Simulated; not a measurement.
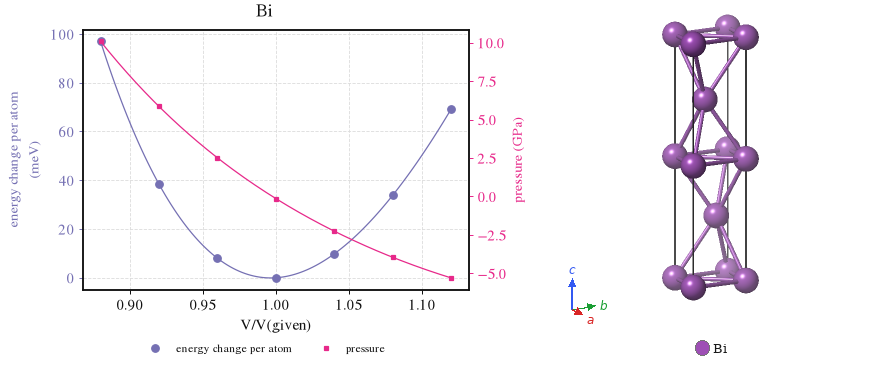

Computed with an electronic-structure code: plane-wave DFT, scalar-relativistic PAW made under PBE with cores redone for the functional, no dispersion; the given relaxed cell is scaled uniformly, energy at zero smearing counts from the unscaled cell, pressure at the given Fermi-Dirac smearing is positive in compression. Level: PBEsol, no spin polarisation.

- wave cutoff: 420 eV
- smearing width: 0.1 eV
- k mesh: 12×12×3

Cell as given: a = 3.469 Å, b = 3.469 Å, c = 11.568 Å, α = 90.00°, β = 90.00°, γ = 120.00°; 4 atoms.

Caption: Energy change per atom and pressure against V/V(given) for Bi, space group P6_3/mmc (No. 194). The conventional cell is drawn beside the plot.

V(given) is 30.15 Å³/atom.

A third-order Birch–Murnaghan fit gives V0 = 30.04 Å³/atom, B0 = 60 GPa and B′ = 4.6. The energy change per atom is 96.97 meV at V/V(given) 0.88 and 69.23 meV at 1.12; the lowest computed point is at V/V(given) 1.00 (0.00 meV), in a single well. The pressure falls from 10.08 GPa at V/V(given) 0.88 to −5.30 GPa at 1.12, and changes sign near 1.00.

Run times: 7 timed runs behind this (PBEsol equation of state; inputs of 4 atoms) took 3.6 to 6.7 s of wall time each (median 4.3 s), on 2 threads of Arm Neoverse V1. Launch command: `dft run input.yaml --threads 2 --pin off --max-ram 5120MiB --backend cpu --events-out ev --progress --plain --runs-dir out`. The hosts were shared, and the program was a development build.
